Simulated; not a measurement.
YbS (space group F-43m, No. 216). Coordinates: the input geometry of an electronic-structure calculation (not necessarily at equilibrium); the starting structure was generated, so it need not be a known form of this composition.

```
CELL_PARAMETERS angstrom
6.23030 0.00000 0.00000
0.00000 6.23030 0.00000
0.00000 0.00000 6.23030
ATOMIC_POSITIONS crystal
Yb 0.00000 0.00000 0.00000
S 0.25000 0.25000 0.75000
Yb 0.00000 0.50000 0.50000
S 0.25000 0.75000 0.25000
Yb 0.50000 0.00000 0.50000
S 0.75000 0.25000 0.25000
Yb 0.50000 0.50000 0.00000
S 0.75000 0.75000 0.75000
```

Describe the stacking along [111], naming the columns A, B, C as they first turn up.

Yb(A) – S(B) – Yb(B) – S(C) – Yb(C) – S(A) (six layers in 10.79 Å).

S layers alone: BCA, the cubic close-packed type.

Yb: three tetrahedral sites (per hexagonal cell).

Polytype symbol 3C, the symbol of a tetrahedral polytype (number of double layers in the repeat and lattice).

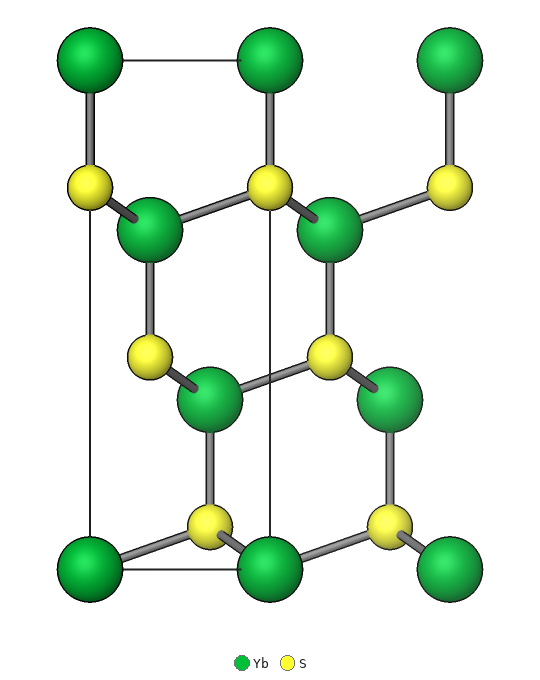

The picture looks along a close-packed row of the hexagonal mesh; [111] points upwards. Every atom sits on one of the three columns of the mesh; call them A, B, C in the order in which they first turn up. The box is the hexagonal cell of the face-centred cubic lattice. The sequence starts with the first layer at or above the cell's origin.

The PBE single point behind this (2 atoms in its input) took 7.9 s of wall time on 2 threads (processor not recorded). The command was `dft run input.yaml --threads 2 --pin off --max-ram 2662MiB --backend cpu --events-out ev --progress --plain --runs-dir out`. The program was a development build.
